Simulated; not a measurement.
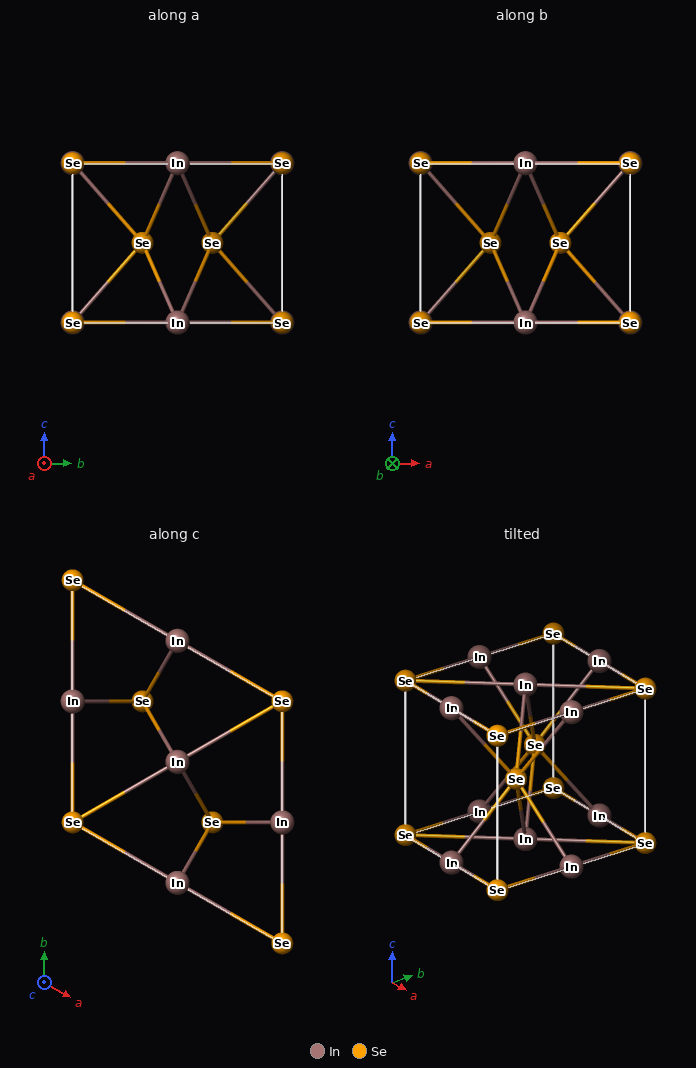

Structure drawing (ball-and-stick), viewed along the a axis, along the b axis, along the c axis and slightly off an axis. The edges of the conventional unit cell are marked.

Lattice parameters: a = 6.571 Å, b = 6.571 Å, c = 4.326 Å, α = 90.00°, β = 90.00°, γ = 120.00°.

> Transcribe the picture into a table of Wyckoff sites.

Space group P6/mmm (No. 191).
| atom | site | x | y | z |
| --- | --- | --- | --- | --- |
| In | 3f | 0.5000 | 0.0000 | 0.0000 |
| Se | 1a | 0.0000 | 0.0000 | 0.0000 |
| Se | 2d | 0.3333 | 0.6667 | 0.5000 |

The cell started as a textbook structure type filled with these elements (whether it is the usual form wasn't checked). What is shown is the relaxed result from DFT r2SCAN, scalar-relativistic, plane waves, PAW.

Cost: the r2SCAN cell relaxation behind this (6 atoms in its input) took 3.8 min on one thread of Arm Neoverse V2, with a peak memory of 0.94 GiB. The host was shared, and the program was a development build.
